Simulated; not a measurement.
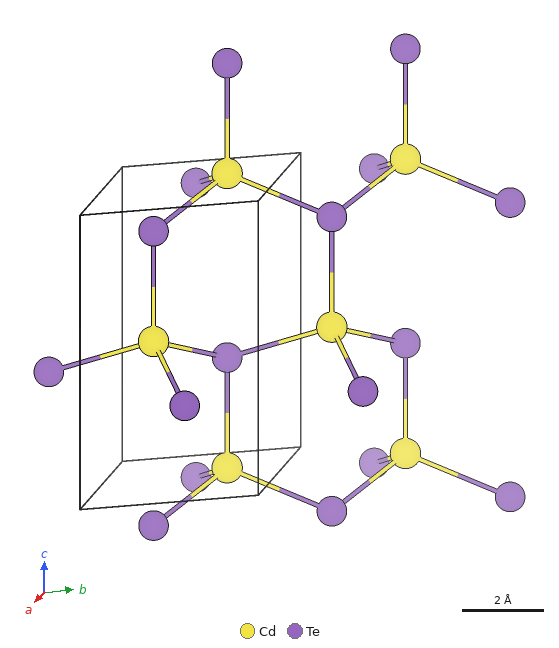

The starting point is crystalline CdTe (built on the wurtzite type) at its r2SCAN-relaxed geometry. Style: ball-and-stick. Shown: the cell of the calculation, repeated 1 × 2 × 1 with one cell outlined, slightly off an axis.

Method: DFT, HSE06, plane waves, PAW. (plane-wave cutoff 420 eV; k-point mesh 6 × 6 × 2; occupations fixed; no spin polarisation)

Change: All lengths are scaled by −3.0 % (volume −8.7 %). The atoms were relaxed with r2SCAN under that strain, and this is a single point on that geometry.

Input
```yaml
crystal:
  lattice:
    - [4.4950851369, 0.0, 0.0]
    - [-2.2475425685, 3.8928579207, 0.0]
    - [0.0, 0.0, 7.3684247127]
  atoms:
    - { symbol: Cd, position: [0.3333333333, 0.6666666667, 0.0004484116] }
    - { symbol: Cd, position: [0.6666666667, 0.3333333333, 0.5004484116] }
    - { symbol: Te, position: [0.3333333333, 0.6666666667, 0.3745515884] }
    - { symbol: Te, position: [0.6666666667, 0.3333333333, 0.8745515884] }
kpoints:
  mp_grid: { grid: [6, 6, 2] }
  band_path:
    path:
      - [0.0, 0.0, 0.0]
      - [0.5, 0.0, 0.0]
      - [0.3333333333, 0.3333333333, 0.0]
      - [0.0, 0.0, 0.5]
      - [0.5, 0.0, 0.5]
      - [0.3333333333, 0.3333333333, 0.5]
    npoints: 1
hamiltonian:
  xc: hse06
scf:
  occupations: { method: fixed }
  n_extra_bands: 5
output:
  forces: true
  stress: true
  eigenvalues: true
```

**What does the calculation give for the changed structure?**

Some distances before and after: Cd–Te 2.841 → 2.756 Å. The space group stays P6_3mc (No. 186). Energy change: +40.1 meV per atom. Pressure: 0.0 GPa before, 4.5 GPa after. The forces stay under 0.01 eV/Å. The band gap: 1.55 eV before, 1.87 eV after.

The changed structure in the same view:

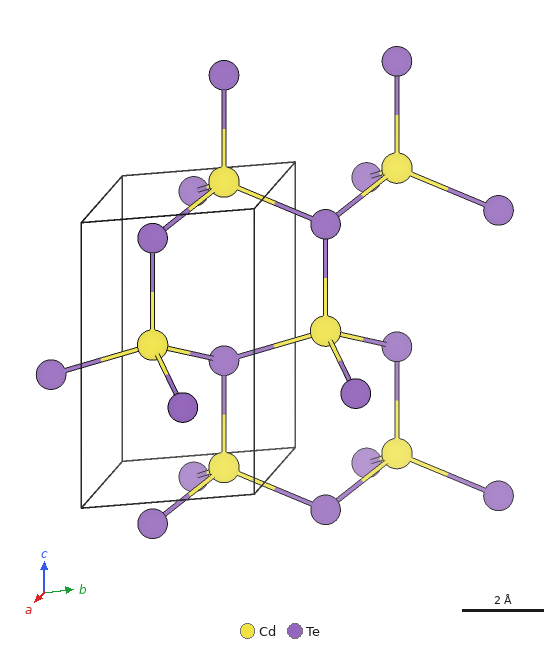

Time and hardware: of two timed runs behind this (HSE06 single point; inputs of 4 atoms), the shorter needed 47 s of wall time and the longer 55 s, on one NVIDIA H100 GPU, with 2 threads of AMD EPYC 7R13 (Zen 3). The hosts were shared, so the times are rough. The program was a development build.
